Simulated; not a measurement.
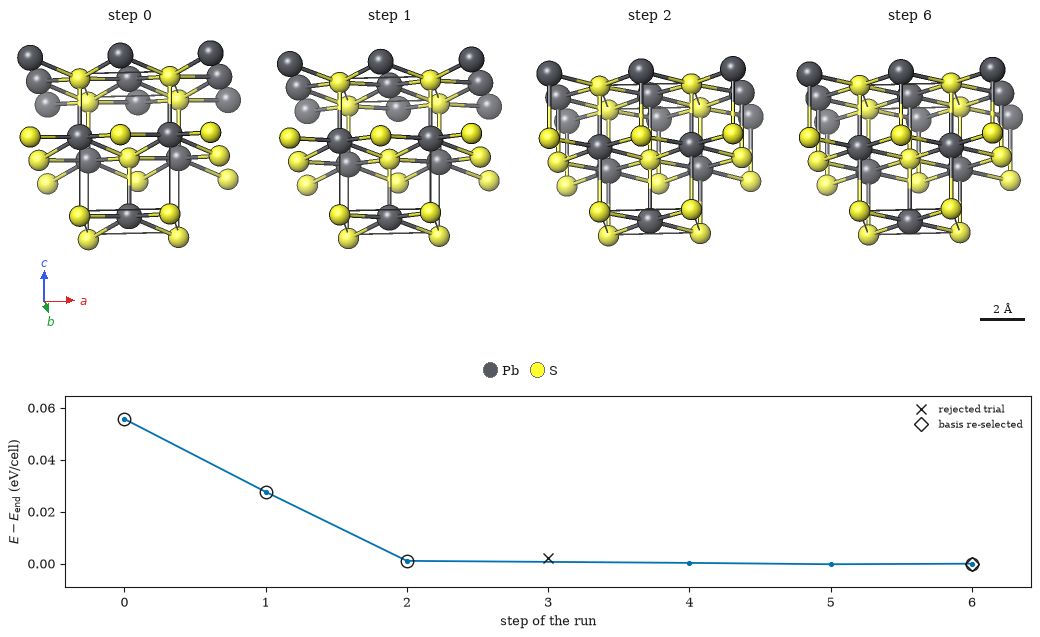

Frames of a relaxation of a crystal of PbS (a generated structure, set up in I4mm), marked on the history of the run. Style: ball-and-stick. Shown: the conventional cell (2 times the calculation's cell), from a free direction. Lengths and directions refer to the drawn axes.

Theory: DFT PBE, scalar-relativistic, plane waves, PAW.

The input:
```yaml
crystal:
  lattice:
    - [-2.0937303101, 2.0937303101, 3.2844151124]
    - [2.0937303101, -2.0937303101, 3.2844151124]
    - [2.0937303101, 2.0937303101, -3.2844151124]
  atoms:
    - { symbol: Pb, position: [0.538533444, 0.538533444, 0.0] }
    - { symbol: S, position: [0.9620357522, 0.9620357522, 0.0] }
basis:
  ecutwfc: 420
kpoints:
  mp_grid: { grid: [10, 10, 10] }
hamiltonian:
  xc: pbe
scf:
  occupations: { method: gaussian, width: 0.02 }
output:
  forces: true
  stress: true
  eigenvalues: true
relax:
  adjacent_minimum: "off"
  f_tol: 0.01
  max_steps: 80
  cell: { stress_tol: 0.05 }
```

Command:
```bash
dft run input.yaml --threads 1 --pin off --max-ram 3072MiB --backend cpu --events-out ev --progress --plain --runs-dir out
```

Describe the path.

Answer. The largest moves relative to the cell, 0.22 Å, are those of Pb1 and S2. Pb1 goes along −c. Largest moves by element: Pb 0.22 Å, S 0.22 Å. Cell: a = b 4.187 → 4.249 Å (+1.5 %), c 6.569 → 6.011 Å (−8.5 %). Volume −5.8 %. Some distances before and after: Pb1–S2 3.787 → 3.023 Å, Pb1–S2 (another image) 2.782 → 2.987 Å. New near contacts form: Pb1–S2 (3.79 → 3.02 Å). Bond angles that change, for instance: S2–Pb1–S2 160.7° → 179.3°, Pb1–S2–Pb1 160.7° → 179.3°, S2–Pb1–S2 99.6° → 90.3°. The space group, which depends on the tolerance, stays I4mm (No. 107). After 4 accepted moves (6 points after the start) the energy has fallen by 55.7 meV per cell of the calculation. Largest force component: 0.091 eV/Å at the start, 0.003 eV/Å at the end. Pressure: −0.27 GPa at the start and 0.00 GPa at the end. The line search rejected the trial step at point 3 of the run, counted from 0. At 1 point the geometry stayed and the basis and grid were re-selected for the new cell (energy shift of 0.2 meV per cell of the calculation at most each time). Energy changes below include the shifts from bases selected anew. From step 0 to 1: Pb and S atoms move most (0.05 Å), volume −2.3 %, energy −28.1 meV per cell of the calculation. From step 1 to 2: Pb and S atoms move most (0.13 Å), volume −3.1 %, energy −26.6 meV per cell of the calculation. From step 2 to 6: Pb and S atoms move most (0.04 Å), volume −0.5 %, energy −1.1 meV per cell of the calculation.

```json
{"step": "0", "E − E(0), meV/atom": "0.00", "largest force component, eV/Å": "0.0912", "pressure, GPa": "-0.27", "volume, Å³/atom": "28.796", "note": ""}
{"step": "1", "E − E(0), meV/atom": "-14.03", "largest force component, eV/Å": "0.0997", "pressure, GPa": "-0.15", "volume, Å³/atom": "28.134", "note": ""}
{"step": "2", "E − E(0), meV/atom": "-27.32", "largest force component, eV/Å": "0.0245", "pressure, GPa": "-0.17", "volume, Å³/atom": "27.271", "note": ""}
{"step": "3", "E − E(0), meV/atom": "-26.77", "largest force component, eV/Å": "0.0029", "pressure, GPa": "0.79", "volume, Å³/atom": "26.738", "note": "rejected"}
{"step": "4", "E − E(0), meV/atom": "-27.70", "largest force component, eV/Å": "0.0057", "pressure, GPa": "-0.24", "volume, Å³/atom": "27.267", "note": ""}
{"step": "5", "E − E(0), meV/atom": "-27.96", "largest force component, eV/Å": "0.0030", "pressure, GPa": "0.00", "volume, Å³/atom": "27.123", "note": ""}
{"step": "6", "E − E(0), meV/atom": "-27.86", "largest force component, eV/Å": "0.0030", "pressure, GPa": "0.00", "volume, Å³/atom": "27.123", "note": "same geometry, new basis"}
```

Timing: the PBE cell relaxation behind this (2 atoms in its input) took 32 s on one thread of Intel Xeon 6975P-C (Granite Rapids), with a peak memory of 0.46 GiB. The host was shared with other jobs. The program was a development build.
